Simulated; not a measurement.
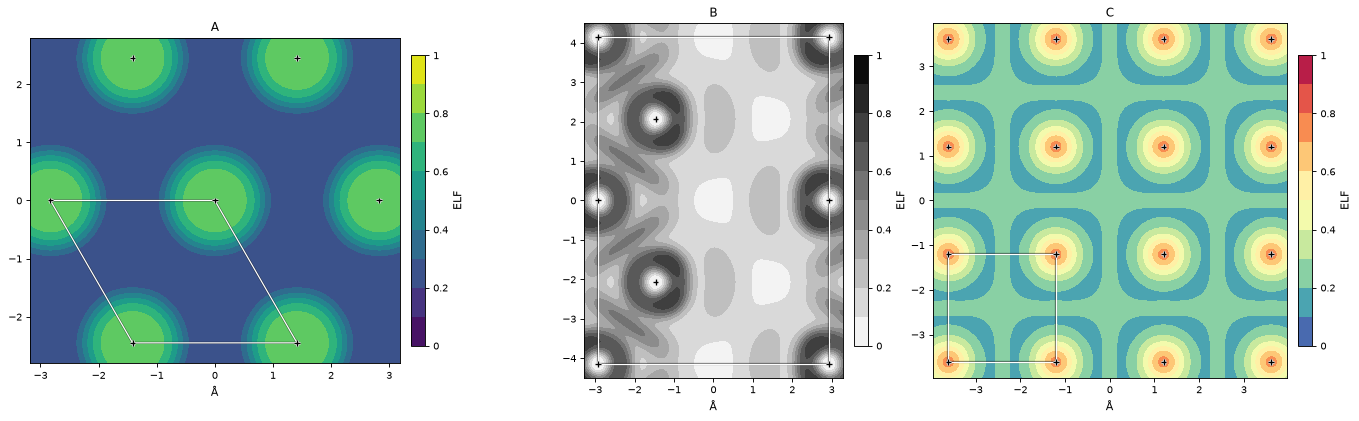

The ELF of 3 systems, each on a plane through atoms (crosses mark nuclei in the plane).

All numbers below come from DFT, revPBE, plane waves (420 eV) with PAW, scalar-relativistic.

System 1: Rh, the (001) plane of the conventional cell. Space group P6₃/mmc; set up as Rh, dhcp; a generated structure, not necessarily the stable one; changed on purpose from its base cell (volume × 1.12); computed pressure about −20 GPa in this cell; computed without spin polarisation.

```cif
data_structure
_symmetry_space_group_name_H-M 'P 1'
_symmetry_Int_Tables_number 1
_cell_length_a 2.8294
_cell_length_b 2.8294
_cell_length_c 9.2270
_cell_angle_alpha 90.000
_cell_angle_beta 90.000
_cell_angle_gamma 120.000
_cell_volume 63.97
loop_
_atom_site_label
_atom_site_type_symbol
_atom_site_fract_x
_atom_site_fract_y
_atom_site_fract_z
_atom_site_occupancy
Rh1 Rh 0.00000 0.00000 0.00000 1
Rh2 Rh 0.00000 0.00000 0.50000 1
Rh3 Rh 0.33333 0.66667 0.25000 1
Rh4 Rh 0.66667 0.33333 0.75000 1
```

System 2: W, the (101) plane of the conventional cell. Space group Fd-3m; set up as W, diamond; a generated structure, not necessarily the stable one; a base cell at its own volume.

```yaml
crystal:
  lattice:
    - [5.85751, 0.00000, 0.00000]
    - [0.00000, 5.85751, 0.00000]
    - [0.00000, 0.00000, 5.85751]
  atoms:
    - { symbol: W, position: [0.75000, 0.25000, 0.25000] }
    - { symbol: W, position: [0.25000, 0.75000, 0.25000] }
    - { symbol: W, position: [0.25000, 0.25000, 0.75000] }
    - { symbol: W, position: [0.75000, 0.75000, 0.75000] }
    - { symbol: W, position: [0.50000, 0.00000, 0.00000] }
    - { symbol: W, position: [0.00000, 0.50000, 0.00000] }
    - { symbol: W, position: [0.00000, 0.00000, 0.50000] }
    - { symbol: W, position: [0.50000, 0.50000, 0.50000] }
```

System 3: Ni, the (100) plane of the conventional cell. Space group Pm-3m; set up as Ni, simple cubic; a generated structure, not necessarily the stable one; changed on purpose from its base cell (volume × 1.08); computed pressure about −8 GPa in this cell; spin-polarised.

Which map belongs to which system?

Panel A is system 1, Rh: the plane holds Rh. Rh–Rh (2.83 Å): the ELF is about 0.25 at the midpoint (no shared electron pair shows on this line). Panel B is system 2, W: the plane holds W. W–W (2.54 Å): the ELF reaches about 0.55 near the midpoint. Panel C is system 3, Ni: the plane holds Ni. Ni–Ni (2.41 Å): the ELF is about 0.25 at the midpoint (no localised pair shows between them).

Cost: 3 timed runs behind this (revPBE equation of state) needed 1.5 to 6.6 s of wall time each, on 2 threads of Arm Neoverse V1 or Arm Neoverse V2. The hosts were shared, so the times are rough. The program was a development build.
